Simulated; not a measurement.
# MgSiO3 (cubic perovskite type): testing the settings of optics runs

Which of these optics inputs for MgSiO3 (cubic perovskite type) end well? Each is run as it stands.

Computed with an electronic-structure code (plane waves, PAW; the settings change from run to run, as each input shows, unless a step's input says otherwise).

**1. The system as given**

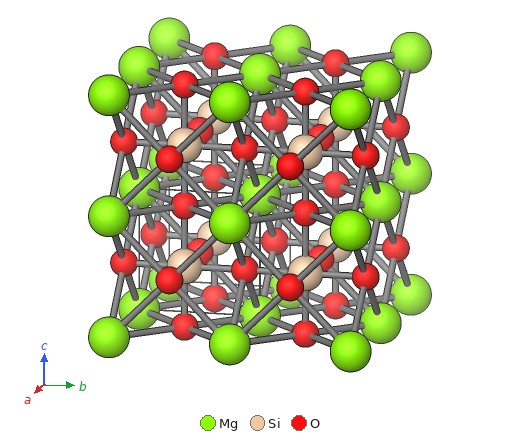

The starting structure, seen slightly off an axis (magnesium green, silicon light orange, oxygen red). 2×2×2 cells are drawn. Atoms on the faces are drawn again on the opposite ones.

As a file:

```cif
data_structure
_symmetry_space_group_name_H-M 'P 1'
_symmetry_Int_Tables_number 1
_cell_length_a 3.4956
_cell_length_b 3.4956
_cell_length_c 3.4956
_cell_angle_alpha 90.000
_cell_angle_beta 90.000
_cell_angle_gamma 90.000
_cell_volume 42.71
loop_
_atom_site_label
_atom_site_type_symbol
_atom_site_fract_x
_atom_site_fract_y
_atom_site_fract_z
_atom_site_occupancy
Mg1 Mg 0.00000 0.00000 0.00000 1
Si1 Si 0.50000 0.50000 0.50000 1
O1 O 0.50000 0.50000 0.00000 1
O2 O 0.50000 0.00000 0.50000 1
O3 O 0.00000 0.50000 0.50000 1
```

The cell was relaxed beforehand with r2SCAN; those runs aren't shown.

For scale, an earlier run with the standard settings (PBE, 6×6×6, gaussian width 0.1 eV, scissors 0 eV) gave ε∞ 3.47; tallest peak of ε₂: 7.5 at 13.20 eV.

**2. Run 1**

input.yaml reads:

```yaml
crystal:
  lattice:
    - [3.4956362521, 0.0, 0.0]
    - [0.0, 3.4956362521, 0.0]
    - [0.0, 0.0, 3.4956362521]
  atoms:
    - { symbol: Mg, position: [0.0, 0.0, 0.0] }
    - { symbol: Si, position: [0.5, 0.5, 0.5] }
    - { symbol: O, position: [0.5, 0.5, 0.0] }
    - { symbol: O, position: [0.5, 0.0, 0.5] }
    - { symbol: O, position: [0.0, 0.5, 0.5] }
kpoints:
  mp_grid: { grid: [1, 1, 1] }
hamiltonian:
  xc: pbe
scf:
  occupations: { method: fixed }
output:
  optics:
    e_range: [0.5, 15]
    de: 0.2
    sigma: 0.03
    scissors: 1.5
    scheme: gaussian
    bands: { spectra_wanted_up_to: 15 }
```

On the command line:

```bash
> dft run input.yaml --threads 2 --pin off --max-ram 18432MiB --backend cpu --events-out ev --progress --plain --runs-dir out
```

Output:

```text
Engine: dft, x86_64-unknown-linux-gnu
Pseudopotentials: kind: paw
Pseudopotential: Mg, paw, valence charge 10, recommended cutoff 420 eV (normal), Mg.paw
Pseudopotential: Si, paw, valence charge 4, recommended cutoff 420 eV (normal), Si.paw
Pseudopotential: O, paw, valence charge 6, recommended cutoff 420 eV (normal), O.paw
Functional definition: PBE
  parameter kappa = 0.804
  parameter beta = 0.06672455060314922
  exchange = pbe_x(kappa = kappa, mu = beta*pi^2/3)
  correlation = pbe_c(beta = beta)
Crystal: 5 atoms, lattice volume = 42.715 Å³
Basis set: ecut = 420 eV, 847 PW (Γ)
Bands: 21, of which v1, the nominal top of the filled ones, is band 16 counted from 1 (15 counted from 0)
Symmetry: 48 space group operations
Space group: Pm-3m (ITA 221), of the structure as read, at distance tolerance 3.5e-5 Å
k-points: 1
Non-local potential: Mg, projectors of the file, l = 0: 3, l = 1: 2, l = 2: 1
Non-local potential: Si, projectors of the file, l = 0: 2, l = 1: 2, l = 2: 2
Non-local potential: O, projectors of the file, l = 0: 2, l = 1: 2, l = 2: 1
PAW form: soft (Blöchl's): semilocal exchange-correlation on the pseudo side does not see the compensation charge
PAW one-centre angular grid: Mg, 110 points (default); XC on 64 Gauss nodes
PAW one-centre angular grid: Si, 110 points (default); XC on 64 Gauss nodes
PAW one-centre angular grid: O, 110 points (default); XC on 64 Gauss nodes
Initial density: superposition of atomic densities (neutral atoms: chi_scale 0, normalization atom), corrected by the library's trained network
Initial wavefunctions: pseudopotential atomic-orbital guess
Functional: x = pbe(κ = 0.804, μ = 0.2195149727645171), c = pbe(β = 0.06672455060314922)
SCF iter   1: F=—  HF=-4257.722461 eV  |F-HF|=—  |Δ(HF+E_count)|=         —  Δρ=6.36e-2  dr2=1.54e0  ethr=1.77e-3  ⟨swp⟩=5.0  Hψ=92  notcnv=0  defer=3
preconditioner: auto → Resta (q_TF=auto, 2.600 Å⁻¹)  ε∞=4.3  [insulator: Δε(μ)=4.290 eV  Ē_g=15.429 eV  n_scr=18 (ndim 8)  ℏωp=27.8 eV  f_vac=0.000  ε∞_Penn≈4.3]
SCF iter   2: F=—  HF=-4257.258444 eV  |F-HF|=—  |Δ(HF+E_count)|=   4.64e-1  Δρ=1.72e-2  dr2=1.17e-1  ethr=1.77e-3  ⟨swp⟩=2.0  Hψ=42  notcnv=0  defer=3
SCF iter   3: F=—  HF=-4257.275050 eV  |F-HF|=—  |Δ(HF+E_count)|=   1.66e-2  Δρ=9.41e-3  dr2=2.95e-2  ethr=3.65e-4  ⟨swp⟩=3.0  Hψ=31  notcnv=0  defer=3
SCF iter   4: F=—  HF=-4257.287520 eV  |F-HF|=—  |Δ(HF+E_count)|=   1.25e-2  Δρ=1.07e-3  dr2=5.79e-4  ethr=9.21e-5  ⟨swp⟩=3.0  Hψ=34  notcnv=0  defer=3
SCF iter   5: F=—  HF=-4257.287444 eV  |F-HF|=—  |Δ(HF+E_count)|=   7.51e-5  Δρ=1.99e-4  dr2=1.39e-5  ethr=1.81e-6  ⟨swp⟩=2.0  Hψ=31  notcnv=0  defer=3
SCF iter   6: F=—  HF=-4257.287445 eV  |F-HF|=—  |Δ(HF+E_count)|=   5.30e-7  Δρ=3.24e-5  dr2=2.48e-7  ethr=4.33e-8  ⟨swp⟩=2.0  Hψ=35  notcnv=0  defer=3
SCF iter   7: F=—  HF=-4257.287449 eV  |F-HF|=—  |Δ(HF+E_count)|=   4.01e-6  Δρ=7.79e-6  dr2=1.85e-8  ethr=7.74e-10  ⟨swp⟩=2.0  Hψ=37  notcnv=0  defer=1
SCF iter   8: F=—  HF=-4257.287449 eV  |F-HF|=—  |Δ(HF+E_count)|=   1.04e-8  Δρ=1.94e-6  dr2=1.39e-9  ethr=5.80e-11  ⟨swp⟩=3.0  Hψ=36  notcnv=0  defer=1
SCF iter   9: F=—  HF=-4257.287449 eV  |F-HF|=—  |Δ(HF+E_count)|=  1.95e-10  Δρ=2.74e-7  dr2=2.28e-11  ethr=4.34e-12  ⟨swp⟩=2.0  Hψ=30  notcnv=0  defer=1
SCF iter  10: F=-4257.287449 eV  HF=-4257.287449 eV  |F-HF|=9.09e-13  |Δ(HF+E_count)|=  9.09e-12  Δρ=2.45e-8  dr2=1.59e-13  ethr=1.00e-12  ⟨swp⟩=8.0  Hψ=77  notcnv=0
SCF 1 converged in 10 iterations: F = -4257.287449 eV  dr2 = 1.59e-13
NSCF: frozen V_eff on 1 k-points
Optics k sum: 0 of 1 k-points
[...]
WARN: output.optics: on 73 of the rows wanted, those up to 15.000 eV, the energy-loss function is not bounded in the bands left out, and is left empty along some axis. In full: what the bands over the 28 summed would add to eps1, eps2 and the energy-loss function is held between a lower and an upper bound (3 Lanczos steps). eps1, eps2 and their loss function (loss_summed_bands) are given on every row as the summed bands alone make them. Along an axis, on a row where the two bounds hold the loss function to about 1 % of the greater of itself and 0.5 % of |1/eps|, its cell (loss_completed) is given, with the completed eps1 and eps2 that it is formed of (a cell that is left empty reads nan in the table and null in the record). The two bounds hold it so along every axis on no row up to 15.000 eV; on the 73 rows there, the lowest at 0.600 eV, those cells are left empty along some axis; the steps ended with no row wanted left that a further step could bound, as where the summed bands' own error is too great, or, of a sum inside the cells of its k-points, where these part, or are assumed to part, too far in what the bands left out add (a denser output.optics.nscf_kmesh narrows that). The run works to bound the rows up to 15.000 eV and no higher ones: a peak of the loss function over that energy may be left empty with no warning. To have the run work for it, set output.optics.bands.spectra_wanted_up_to to a higher energy. perfect_screening_sum, loss_f_sum_n_eff and, beside carriers, perfect_screening_limit are those of loss_summed_bands: over the bounded function the two sums would run over rows that are not all bounded, and lack what the bands left out lay past the top of the energy grid. Bounded is said of the bands left out alone, which are those that the basis at basis.ecutwfc holds: it says nothing of that cutoff, of the k-point mesh, of what the sum inside its cells errs by (eps2_relative_error), of the factors of all_electron_strengths, nor of how far the SCF is converged
SCF converged after 10 iterations
Free energy (F): -4257.287449 eV
Harris-Foulkes:  -4257.287449 eV  (|F-HF|=9.09e-13)
Internal energy: -4257.287449 eV  (E = F + TS)
E sigma→0 (E₀):  -4257.287449 eV
Fermi energy:    9.714111 eV
--- Per-component energies (eV) ---
  E_band       = -239.720137
  E_kinetic    = 681.764385
  E_local      = -2223.572973  (includes V_loc(G=0)·N_el)
  E_nonlocal   = 262.978494
  E_hartree    = 780.257551
  E_xc         = -309.710431
  E_vxc        = -373.034904  (∫ρ·V_xc dr)
  E_paw        = -1288.313228  (= ΣΔE_a)
  E_vpaw       = -148.378192  (= ΣTr[D̂ρ^β])
  E_aug_tail   = 0.007951  (compensation charges beyond the density's cutoff)
  E_ewald      = -2160.699198
  E_smearing   = -0.000000  (= −TS)
  E_closure    = -0.000000  (closes the sum)
  Σ components = -4257.287449   (vs F -4257.287449, Δ=0.00e0)
--- Band table (eV) ---
  k-point 0: bands = ["-66.0308", "-32.7715", "-32.7715", "-32.7715", "-10.3479", "-5.9284", "-5.9284", "2.9841", "2.9841", "2.9841", "9.5318", "9.5318", "9.5318", "9.7141", "9.7141", "9.7141", "13.1116", "16.0576", "21.1469", "21.1469", "21.4337"]
```

Wall time 3.4 s (2 threads of AMD EPYC 7R13 (Zen 3), shared host); peak memory 0.64 GiB.

optics.tsv begins:

```
# eps_inf(xx yy zz) = 3.215608 3.215608 3.215608
# eps_inf_bands = summed_not_bounded
# eps_inf_summed_bands(xx yy zz) = 3.215608 3.215608 3.215608
# eps_inf_completed(xx yy zz) = withheld withheld withheld
# eps2_relative_error = 0.0546
# eps_inf_relative_error = 0.2465
# f_sum_n_eff(xx yy zz) = 13.074087 13.074087 13.074087 of n_electrons = 32.000000
# n_bands = 28
# n_bands_set_by = photon_energy
# valid_up_to_ev = 17.133455
# least_direct_gap_ev = 3.397444e0 at k(fractional) = 0.000000 0.000000 0.000000, k_point = 0, channel = 0, bands = 15 16 (counted from 0)
```

The dielectric function from optics.tsv (isotropic), one row in 2 (narrow peaks fall between the rows):

```csv
E (eV),ε₂ xx,ε₁ xx
4.40,0.00,3.62
4.80,0.00,3.80
5.20,0.23,3.90
5.60,0.33,3.87
6.00,0.37,3.89
6.40,0.37,3.96
6.80,0.40,4.06
7.20,0.42,4.21
7.60,0.47,4.42
8.00,0.81,4.69
8.40,1.04,4.72
8.80,1.12,4.81
9.20,1.24,5.02
9.60,1.43,5.34
10.00,1.77,5.90
10.40,2.78,6.50
10.80,4.50,5.51
11.20,4.30,5.07
11.60,5.34,4.20
12.00,5.66,2.73
12.40,4.81,2.96
12.80,3.86,2.42
13.20,4.04,2.34
13.60,4.00,3.65
14.00,9.05,2.99
14.40,6.09,0.78
14.80,6.21,0.06
```

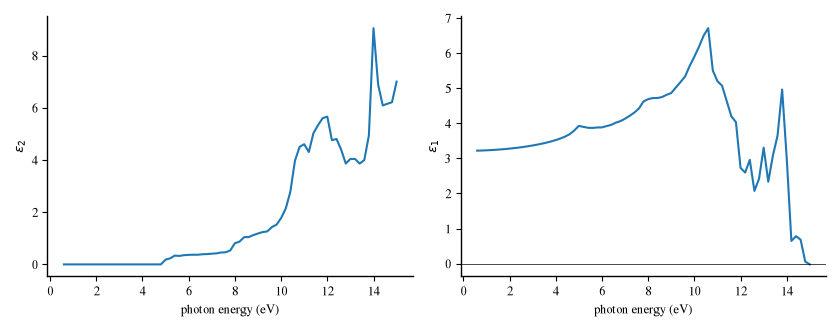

Imaginary (left) and real part (right) of the dielectric function.

Tallest peaks of ε₂: 5.7 at 12.00 eV, 4.8 at 12.40 eV, 9.1 at 14.00 eV. The program's own estimate of the error of ε₂ is over 5 %, so the mesh doesn't settle this spectrum.

What is wrong: The run ends without an error, but its result can't be used. The mesh is a single k point. Cure: use a mesh like that of the sound run.

**3. Run 2**

input.yaml: that of step 2 with these lines changed.

```diff
@@ -12,5 +12,5 @@
 kpoints:
-  mp_grid: { grid: [1, 1, 1] }
+  mp_grid: { grid: [4, 4, 4] }
 hamiltonian:
-  xc: pbe
+  xc: lda
 scf:
@@ -20,6 +20,10 @@
     e_range: [0.5, 15]
-    de: 0.2
-    sigma: 0.03
-    scissors: 1.5
+    de: 0.1
+    sigma: 0.15
+    scissors: 0
     scheme: gaussian
-    bands: { spectra_wanted_up_to: 15 }
+    bands: auto
+  write_density: true
+  write_potential: true
+  elf: true
+  volumetric_format: npy
```

On the command line:

```bash
> dft run input.yaml --threads 2 --pin off --max-ram 18432MiB --backend cpu --events-out ev --progress --plain --runs-dir out
```

Output:

```text
[... 5 set-up lines as earlier in the session ...]
Functional definition: SPW92
  exchange = slater_x
  correlation = pw_c
Crystal: 5 atoms, lattice volume = 42.715 Å³
Basis set: ecut = 420 eV, 847 PW (Γ)
Bands: 21, of which v1, the nominal top of the filled ones, is band 16 counted from 1 (15 counted from 0)
[... 2 set-up lines as earlier in the session ...]
k-points: 10 of 64
[... 4 set-up lines as earlier in the session ...]
PAW frozen core: Mg, regenerated for the run's functional, and the local potential with it (the file was generated under x = pbe(κ = 0.804, μ = 0.2195149727645171), c = pbe(β = 0.06672455060314922))
PAW frozen core: Si, regenerated for the run's functional, and the local potential with it (the file was generated under x = pbe(κ = 0.804, μ = 0.2195149727645171), c = pbe(β = 0.06672455060314922))
PAW frozen core: O, regenerated for the run's functional, and the local potential with it (the file was generated under x = pbe(κ = 0.804, μ = 0.2195149727645171), c = pbe(β = 0.06672455060314922))
[... 5 set-up lines as earlier in the session ...]
Functional: x = slater, c = lda
SCF iter   1: F=—  HF=-4181.236892 eV  |F-HF|=—  |Δ(HF+E_count)|=         —  Δρ=1.20e-2  dr2=4.74e-2  ethr=1.77e-3  ⟨swp⟩=4.6  Hψ=942  notcnv=0  defer=24
preconditioner: auto → Resta (q_TF=auto, 2.600 Å⁻¹)  ε∞=3.8  [insulator: Δε(μ)=2.257 eV  Ē_g=16.671 eV  n_scr=18 (ndim 8)  ℏωp=27.8 eV  f_vac=0.000  ε∞_Penn≈3.8]
SCF iter   2: F=—  HF=-4181.219383 eV  |F-HF|=—  |Δ(HF+E_count)|=   1.75e-2  Δρ=3.29e-3  dr2=2.33e-3  ethr=1.48e-4  ⟨swp⟩=2.6  Hψ=433  notcnv=0  defer=26
SCF iter   3: F=—  HF=-4181.218327 eV  |F-HF|=—  |Δ(HF+E_count)|=   1.06e-3  Δρ=1.29e-3  dr2=3.93e-4  ethr=7.28e-6  ⟨swp⟩=2.0  Hψ=380  notcnv=0  defer=26
SCF iter   4: F=—  HF=-4181.218184 eV  |F-HF|=—  |Δ(HF+E_count)|=   1.43e-4  Δρ=2.31e-4  dr2=9.71e-6  ethr=1.23e-6  ⟨swp⟩=2.0  Hψ=303  notcnv=0  defer=17
SCF iter   5: F=—  HF=-4181.218186 eV  |F-HF|=—  |Δ(HF+E_count)|=   2.40e-6  Δρ=3.64e-5  dr2=2.76e-7  ethr=3.04e-8  ⟨swp⟩=2.5  Hψ=306  notcnv=0  defer=10
SCF iter   6: F=—  HF=-4181.218184 eV  |F-HF|=—  |Δ(HF+E_count)|=   2.14e-6  Δρ=3.59e-6  dr2=4.50e-9  ethr=8.63e-10  ⟨swp⟩=2.5  Hψ=295  notcnv=0  defer=10
SCF iter   7: F=—  HF=-4181.218184 eV  |F-HF|=—  |Δ(HF+E_count)|=  2.09e-11  Δρ=4.11e-7  dr2=6.05e-11  ethr=1.41e-11  ⟨swp⟩=2.6  Hψ=347  notcnv=0  defer=10
SCF iter   8: F=-4181.218184 eV  HF=-4181.218184 eV  |F-HF|=1.82e-12  |Δ(HF+E_count)|=  9.09e-12  Δρ=6.61e-8  dr2=9.02e-13  ethr=1.00e-12  ⟨swp⟩=7.9  Hψ=775  notcnv=0
SCF 1 converged in 8 iterations: F = -4181.218184 eV  dr2 = 9.02e-13
NSCF: frozen V_eff on 10 k-points
Optics k sum: 0 of 10 k-points
[...]
output.optics: what the bands over the 77 summed would add to eps1, eps2 and the energy-loss function is held between a lower and an upper bound (4 Lanczos steps). eps1, eps2 and their loss function (loss_summed_bands) are given on every row as the summed bands alone make them. Along an axis, on a row where the two bounds hold the loss function to about 1 % of the greater of itself and 0.5 % of |1/eps|, its cell (loss_completed) is given, with the completed eps1 and eps2 that it is formed of (a cell that is left empty reads nan in the table and null in the record). The two bounds hold it so along every axis on all 146 rows up to 15.000 eV. The run works to bound the rows up to 41.782 eV and no higher ones: a peak of the loss function over that energy may be left empty with no warning. To have the run work for it, set output.optics.bands.spectra_wanted_up_to to a higher energy. perfect_screening_sum, loss_f_sum_n_eff and, beside carriers, perfect_screening_limit are those of loss_summed_bands: over the bounded function the two sums would run over rows that are not all bounded, and lack what the bands left out lay past the top of the energy grid. Bounded is said of the bands left out alone, which are those that the basis at basis.ecutwfc holds: it says nothing of that cutoff, of the k-point mesh, of what the sum inside its cells errs by (eps2_relative_error), of the factors of all_electron_strengths, nor of how far the SCF is converged. The bands left out are taken at the k-points, and what their mean over the points' cells stands off that by is in neither bound: the run's estimate of it, which the test of a row counts in, is 0.00 % of |eps| at the most among the values given; where the mean stood off by over 0.5 % the points' spread read 0.1 to 3 times that
SCF converged after 8 iterations
Free energy (F): -4181.218184 eV
Harris-Foulkes:  -4181.218184 eV  (|F-HF|=1.82e-12)
Internal energy: -4181.218184 eV  (E = F + TS)
E sigma→0 (E₀):  -4181.218184 eV
Fermi energy:    9.945991 eV
--- Per-component energies (eV) ---
  E_band       = -270.773099
  E_kinetic    = 662.196759
  E_local      = -2202.873025  (includes V_loc(G=0)·N_el)
  E_nonlocal   = 268.537544
  E_hartree    = 760.207664
  E_xc         = -306.743234
  E_vxc        = -371.956360  (∫ρ·V_xc dr)
  E_paw        = -1202.377861  (= ΣΔE_a)
  E_vpaw       = -147.100909  (= ΣTr[D̂ρ^β])
  E_aug_tail   = 0.007592  (compensation charges beyond the density's cutoff)
  E_ewald      = -2160.699198
  E_core_change = 0.525575  (= ΣΔE_core)
  E_smearing   = -0.000000  (= −TS)
  E_closure    = -0.000000  (closes the sum)
  Σ components = -4181.218184   (vs F -4181.218184, Δ=0.00e0)
--- Band table (eV; the first three rows and the last of 10) ---
  k-point 0: bands = ["-64.7513", "-32.1747", "-32.1747", "-32.1747", "-11.2904", "-6.9601", "-6.9601", "1.8762", "1.8762", "1.8762", "8.2105", "8.2105", "8.2105", "8.3827", "8.3827", "8.3827", "12.3420", "15.0988", "20.0254", "20.0254", "20.6659"]
  k-point 1: bands = ["-64.7512", "-32.1781", "-32.1744", "-32.1744", "-10.8739", "-7.6642", "-6.9176", "2.1691", "2.1691", "2.4374", "6.9281", "7.4746", "7.4746", "7.7509", "8.3418", "8.3418", "13.7946", "16.6226", "19.2323", "21.2229", "21.2229"]
  k-point 2: bands = ["-64.7510", "-32.1815", "-32.1741", "-32.1741", "-10.1788", "-8.6266", "-6.8744", "2.5385", "2.5385", "3.4061", "5.3226", "6.6623", "6.6623", "7.3380", "8.3683", "8.3683", "16.5206", "16.9727", "18.5588", "21.3583", "21.3583"]
  k-point 9: bands = ["-64.7505", "-32.1796", "-32.1796", "-32.1796", "-8.2667", "-8.2667", "-8.2667", "-2.1069", "3.6016", "3.6016", "3.6016", "6.6379", "6.6379", "9.9460", "9.9460", "9.9460", "13.7617", "19.1976", "19.1976", "19.1976", "21.9922"]
```

It took 6.8 s on 2 threads of AMD EPYC 7R13 (Zen 3), shared host; peak memory 0.75 GiB.

From the head of optics.tsv:

```
# eps_inf(xx yy zz) = 3.543172 3.543172 3.543172
# eps_inf_bands = all
# eps_inf_summed_bands(xx yy zz) = 3.524073 3.524073 3.524073
# eps_inf_completed(xx yy zz) = 3.543172 3.543172 3.543172
# eps2_relative_error = 0.0017
# eps_inf_relative_error = 0.0038
# f_sum_n_eff(xx yy zz) = 23.068151 23.068151 23.068151 of n_electrons = 32.000000
# n_bands = 77
# n_bands_set_by = photon_energy
# valid_up_to_ev = 61.459659
# least_direct_gap_ev = 3.815677e0 at k(fractional) = -0.500000 -0.500000 -0.500000, k_point = 9, channel = 0, bands = 15 16 (counted from 0)
```

The dielectric function from optics.tsv (isotropic), one row in 8 (narrow peaks fall between the rows):

```csv
E (eV),ε₂ xx,ε₁ xx
3.60,0.00,3.89
4.40,0.26,4.10
5.20,0.35,4.15
6.00,0.41,4.36
6.80,0.69,4.86
7.60,1.09,4.87
8.40,1.27,5.29
9.20,2.58,6.59
10.00,4.24,4.87
10.80,5.17,3.98
11.60,4.05,2.65
12.40,3.14,4.08
13.20,6.10,1.84
14.00,5.71,-0.61
14.80,3.99,-0.19
```

Tallest peaks of ε₂: 5.2 at 10.80 eV, 7.3 at 12.90 eV, 6.7 at 13.60 eV.

[end of part 1 of 2]
